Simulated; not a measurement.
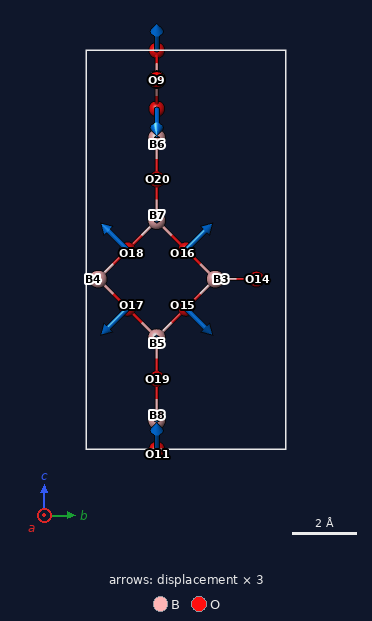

This is a relaxation of a crystal of B₂O₃ (a generated structure, set up in P4_2/mmc) (coarse preliminary run). The starting structure is drawn; blue arrows show the displacements (the part carried along by the change of the cell is left out), 3 times their true length.

A ball-and-stick model of the cell of the calculation (origin shifted), seen along the a axis.

Method: DFT PBE, scalar-relativistic, plane waves, PAW. (plane-wave cutoff 420 eV; k-point mesh 4 × 4 × 2; occupations gaussian; smearing width 0.1 eV; no spin polarisation; cell and atoms relaxed; force threshold 0.04 eV/Å; at most 70 steps)

Q: Atoms of which element are displaced furthest, and by how much?

A: Oxygen: up to 0.41 Å, against 0.03 Å for boron.

Q: What happened in the run?

A: Over 5 accepted moves (6 points after the start) the energy falls by 963 meV per atom. The largest force component goes from 9 to 0.014 eV/Å. The pressure goes from 19.16 to 0.20 GPa. The SCF was repeated once at an unchanged geometry on a basis and grid sized afresh for the cell, which shifted the energy by 3.7 meV per atom at most. The largest moves relative to the cell, 0.41 Å, are those of O atoms. Largest moves by element: O 0.41 Å, B 0.03 Å. The volume changes by +5.7 %, with a = b 6.277 → 6.401 Å (+2.0 %), c 12.553 → 12.756 Å (+1.6 %). Among the contacts that change: O–O 1.839 → 2.446 Å, B–O 1.301 → 1.371 Å, B–O 1.299 → 1.351 Å. Among the angles between lasting bonds that change: O–B–O 90.0° → 126.7°, B–O–B 180.0° → 143.6°, O–B–O 90.0° → 126.2°. The space group stays P4_2/mmc (No. 131).

The PBE cell relaxation behind this (20 atoms in its input) took 3.3 min on one thread of Intel Xeon Platinum 8488C (Sapphire Rapids), with a peak memory of 0.85 GiB. The command was `dft run input.yaml --threads 1 --pin off --max-ram 2560MiB --backend cpu --events-out ev --progress --plain --runs-dir out`. The host was shared with other jobs. The program was a development build.
